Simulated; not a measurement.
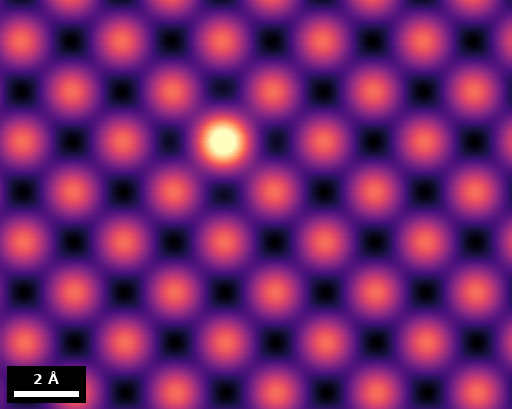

Z-contrast image of Ni (I4_1/amd, No. 141) along [001]. Simulated incoherent Z contrast: every atom adds Z^1.6 spread by a probe of 1.30 Å full width; channelling and multiple scattering are left out. The probe carries 15 % of its weight in a tail 2.5 times as wide. The display is stretched by a gamma of 0.65; percentages refer to the linear signal. A slight drift was added.

The sample is 4 repeats (9.6 Å) thick. One point defect was put into the perfect crystal, without relaxing the atoms around it. Brightness is counted from the darkest point of the image. Host structure: the end point of a relaxation with DFT r2SCAN, scalar-relativistic, plane waves, PAW; the starting structure was generated, so it need not be a known form of this composition.

**Where is the defect (in Å from the left and the top edge), and what does its contrast suggest?**

At about 7 Å from the left and 4 Å from the top. The column is brighter, which points to a heavier atom. The column holds 4 atoms (Ni) through the sample, and one Ni atom is replaced by Pt, so its peak rises to about 215 % of that of its equals.

The r2SCAN cell relaxation behind this (2 atoms in its input) took 19 min (wall time) on one thread (processor not recorded). The program was a development build.
